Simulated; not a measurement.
System: Hf2S.

Input

```
crystal:
  lattice:
    - [3.1933925839, 0.0, 0.0]
    - [-1.5966962919, 2.7655591019, 0.0]
    - [0.0, 0.0, 7.8117453132]
  atoms:
    - { symbol: Hf, position: [0.0, 0.0, 0.8008322449] }
    - { symbol: Hf, position: [0.0, 0.0, 0.1991677551] }
    - { symbol: S, position: [0.0, 0.0, 0.5] }
basis:
  ecutwfc: 420
kpoints:
  mp_grid: { grid: [18, 18, 6] }
hamiltonian:
  xc: pbe
scf:
  occupations: { method: gaussian, width: 0.1 }
output:
  forces: true
  stress: true
  eigenvalues: true
  write_density: true
  write_potential: true
  elf: true
  volumetric_format: npy
relax:
  adjacent_minimum: "off"
  f_tol: 0.01
  max_steps: 80
  cell: { stress_tol: 0.05 }
```

Run with:

```sh
dft run input.yaml --threads 1 --pin off --max-ram 2560MiB --backend cpu --events-out ev --progress --plain --runs-dir out
```

Below, planes, directions and counts refer to the conventional cell (a = 3.20 Å, b = 3.20 Å, c = 7.79 Å, α = 90.00°, β = 90.00°, γ = 120.00°).

The fields are those of the relaxed geometry.

Space group P6/mmm; a structure generated by program, which may or may not match a known phase.

Computed with an electronic-structure code, DFT PBE, scalar-relativistic, plane waves, PAW.

Q: Predict the valence pseudo-density and electron localisation function between the atoms.

A: Hf–S (2.35 Å): the density is about 0.65 e/Å³ at the midpoint; the ELF peaks at about 0.85 in the valence shell of S, 0.8 Å from its nucleus, and is about 0.40 at the midpoint.
Hf–Hf (3.10 Å): ρ at the midpoint is about 0.15 e/Å³; the ELF is about 0.15 at the midpoint: no localised pair shows between them.
Hf–Hf (3.20 Å): the density is about 0.19 e/Å³ at the midpoint; the ELF is about 0.35 at the midpoint.

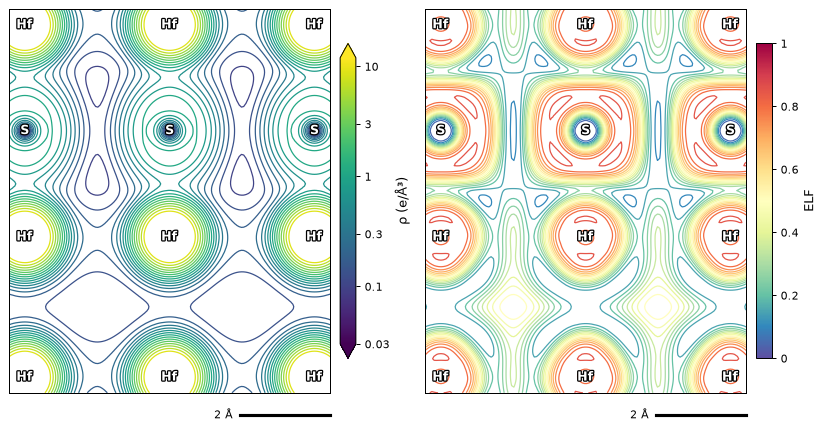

Computed valence pseudo-density and electron localisation function on the (010) plane of the conventional cell, in this order. 

Time and hardware: the PBE cell relaxation behind this (3 atoms in its input) took 1.8 min (wall time) on one thread of Intel Xeon Platinum 8259CL (Skylake/Cascade Lake), with a peak memory of 0.61 GiB. The host was shared with other jobs. The program was a development build.
